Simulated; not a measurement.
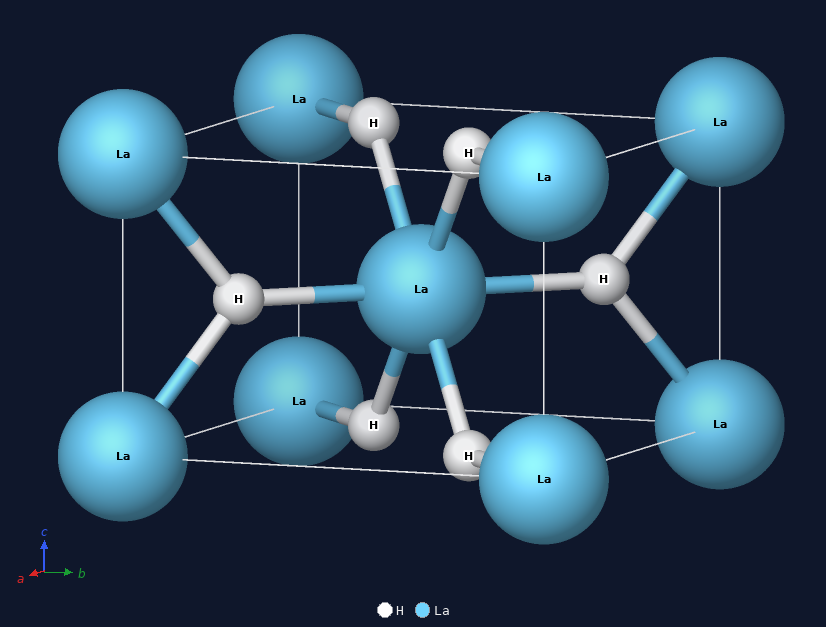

A ball-and-stick rendering, viewed slightly off an axis. The wireframe shows the conventional unit cell. Cell: a = 5.32 Å, b = 5.32 Å, c = 3.56 Å, α = 90.00°, β = 90.00°, γ = 90.00°.

Provenance: a generated cell, made by putting these elements into a known structure type (the compound may or may not exist in this form); not relaxed. A calculation with the program used it as input.

What can be read from this drawing?

The material is LaH2. The atoms follow space group P4_2/mnm (No. 136); the Bravais lattice is primitive tetragonal. The cell comprises 2 formula units: 2 La, 4 H. Around each H lie three La at about 2.3 Å. La bonds to six H in a distorted octahedral arrangement at about 2.3 Å. The bonds build a three-dimensional framework.

Run with DFT, PAW plane waves, PBE+U, spin-orbit and these settings: plane waves up to 420 eV, 4×4×5 k-mesh, Fermi-Dirac smearing of 0.1 eV, U_eff = 5.41 eV on La f, no moments seeded, so the run stays non-magnetic, spinor wavefunctions.

Predict the gap.

No gap: in this calculation bands cross the Fermi level.

How charged are the atoms, by the Bader scheme?

La +1.52 e; H -0.76 e.

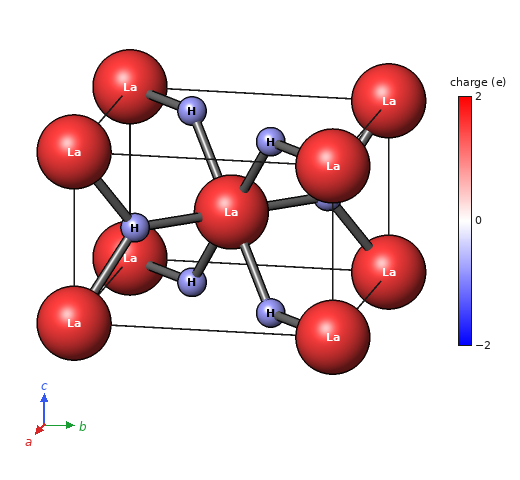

The atoms coloured by those charges. The run's cell of 6 atoms is drawn.

Do the forces and the stress vanish for this geometry?

No. The largest force is 0.10 eV/Å, on H. The pressure is 5.6 GPa, so the cell would expand. The stress isn't hydrostatic: its largest component is 11.5 GPa in size.

The run behind this (6 atoms in its input) took 70 s on 2 threads of Arm Neoverse V1, with a peak memory of 1.1 GiB. The command was `dft run input.yaml --threads 2 --pin off --max-ram 5120MiB --backend cpu --events-out ev --progress --plain --runs-dir out`. The host was shared, and the program was a development build.
